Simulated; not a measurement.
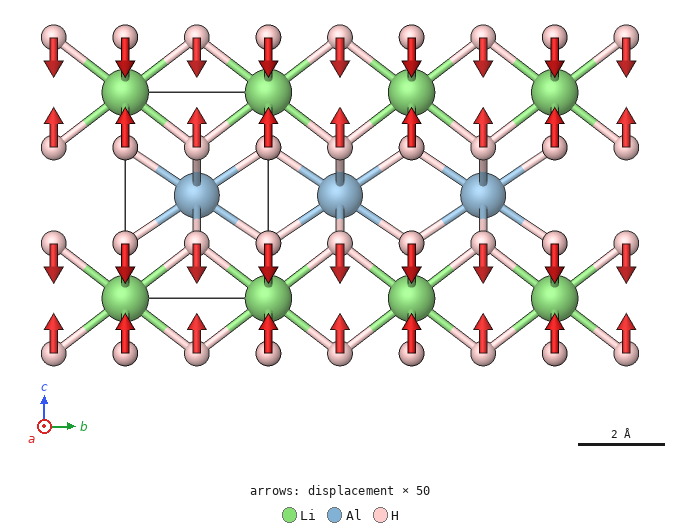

A relaxation of crystalline LiAlH4 (built on the NaHoF4-123 type type). The starting structure is drawn; red arrows show the displacements (the part carried along by the change of the cell is left out), 50 times their true length.

The picture is a ball-and-stick view of the cell of the calculation, repeated 1 × 3 × 1 with one cell outlined, seen along the a axis.

The calculation used DFT, PBEsol, plane waves, PAW. Set-up: plane-wave cutoff 420 eV; k-point mesh 6 × 6 × 4; occupations fermi dirac; smearing width 0.03 eV; no spin polarisation; cell and atoms relaxed; force threshold 0.01 eV/Å; at most 120 steps.

Which element moves most?

Answer. Hydrogen: up to 0.019 Å, against 0.000 Å for lithium.

What did the optimiser do to the structure, and how much energy did it gain?

Answer. After 6 accepted moves (9 points after the start) the energy has fallen by 0.340 eV per cell of the calculation. Largest force component: 0.31 eV/Å at the start, under 0.0001 eV/Å at the end. Pressure: −9.35 GPa at the start and 0.00 GPa at the end. The line search rejected the trial step at point 2 of the run, counted from 0. The SCF was repeated twice at an unchanged geometry on a basis and grid sized afresh for the cell, which shifted the energy by 5.5 meV per cell of the calculation at most. The largest moves relative to the cell, 0.019 Å, are those of H atoms. Li and Al stay in place. The volume changes by −19.2 %, with a = b 3.337 → 3.128 Å (−6.3 %), c 4.803 → 4.416 Å (−8.0 %). Some distances before and after: H–Li 2.105 → 1.948 Å, Al–H 2.008 → 1.882 Å. The space group stays P4/mmm (No. 123).

Cost: the PBEsol relaxation behind this (6 atoms in its input) needed 17 s on 2 threads of AMD EPYC (Zen 3), with a peak memory of 0.34 GiB. Command: `dft run input.yaml --threads 2 --pin off --max-ram 2211MiB --backend cpu --events-out ev --progress --plain --runs-dir out`. The host was shared with other jobs. The program was a development build.
